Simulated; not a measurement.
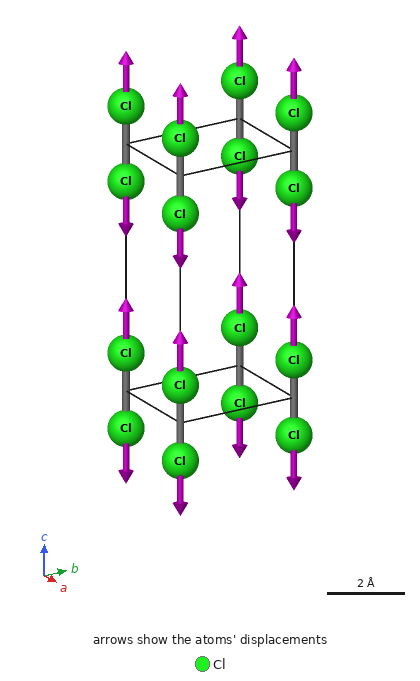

One vibrational mode of crystalline Cl (a generated structure) at the zone centre. The purple arrows are the displacements of the atoms (eigenvector over the root of the mass), of arbitrary overall length and sign. A ball-and-stick model of the cell of the calculation, seen slightly off an axis.

Computed with DFT PBE, scalar-relativistic, plane waves, PAW. Set-up: plane-wave cutoff 420 eV; k-point mesh 9 × 9 × 6; occupations fixed; no spin polarisation.

Frequencies are those without the non-analytic (LO–TO) term.

Give the symmetry, activity and frequency of this mode.

Answer. This is the A₁g mode at 16.2 THz, the highest optical level (1 lower level is imaginary, so the structure is unstable), Raman-active by symmetry. All motion is along c; atoms of one kind move against one another, with no net shift of their sublattice; of the bonds it mainly stretches Cl–Cl.

Timing: the PBE phonon run behind this took 2.9 min of wall time on one thread of Intel Xeon Platinum 8488C (Sapphire Rapids), with a peak memory of 0.93 GiB. The host was shared with other jobs. The program was a development build.
